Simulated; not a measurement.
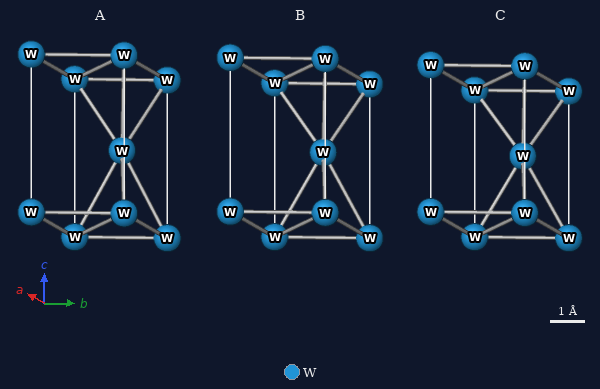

3 geometries from one relaxation of solid W (a generated structure, set up in P6_3/mmc) (coarse preliminary run), in shuffled order. A ball-and-stick model of the cell of the calculation, seen from a free direction.

Theory: DFT PBE, scalar-relativistic, plane waves, PAW. Set-up: plane-wave cutoff 420 eV; k-point mesh 12 × 12 × 4; occupations gaussian; smearing width 0.1 eV; no spin polarisation; cell and atoms relaxed; force threshold 0.05 eV/Å; at most 80 steps.

Put them in the order of the run, from the start to the converged end.

C, B, A. They are steps 0, 1, 5, at +88.4 meV per atom, +36.3 meV per atom relative to the last. The atoms keep their places relative to the cell (all moves are under 0.005 Å). The volume changes by +4.3 %, with a = b 2.819 → 2.777 Å (−1.5 %), c 4.604 → 4.952 Å (+7.6 %). Among the contacts that change: W–W 2.819 → 2.950 Å, W–W 2.819 → 2.777 Å. The space group stays P6_3/mmc (No. 194). The energy falls by 88.4 meV per atom in 4 accepted moves (5 points after the start). All forces vanish by symmetry, so only the cell relaxes. The pressure goes from 10.91 to 0.03 GPa. The SCF was repeated once at an unchanged geometry on a basis and grid sized afresh for the cell, which shifted the energy by 0.3 meV per atom at most.

Time and hardware: the PBE cell relaxation behind this (2 atoms in its input) took 29 s of wall time on one thread of AMD EPYC (Zen 3), with a peak memory of 0.34 GiB. Launch command: `dft run input.yaml --threads 1 --pin off --max-ram 2560MiB --backend cpu --events-out ev --progress --plain --runs-dir out`. The host was shared, and the program was a development build.
